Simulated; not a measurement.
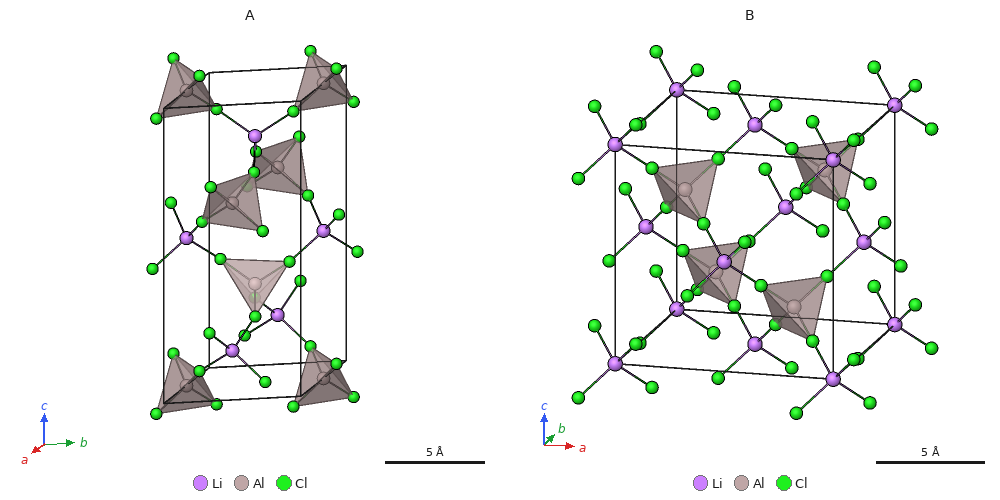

Two structures of LiAlCl₄, each relaxed to rest (conventional cells in solid outline, small ones repeated, not to one scale). Method: DFT PBE, scalar-relativistic, plane waves, PAW, without spin polarisation.

Identify the two structures.

Answer. A: 18 atoms a cell on a primitive hexagonal lattice, P6_222. B: 24 atoms a cell on a face-centred cubic lattice, F-43m.

Compare their energies: which is lower?

Answer. A is lower, by 25 meV/atom at this level of theory (energies at zero smearing). Volumes: A 37.7, B 48.5 Å³/atom.

One or both may be structure types tried for this composition rather than known phases.

Cost: of two timed runs behind this (inputs of 6 to 18 atoms), the shorter needed 4.9 min of wall time and the longer 5.5 min, on one thread of Arm Neoverse V1. The hosts were shared, and the program was a development build.
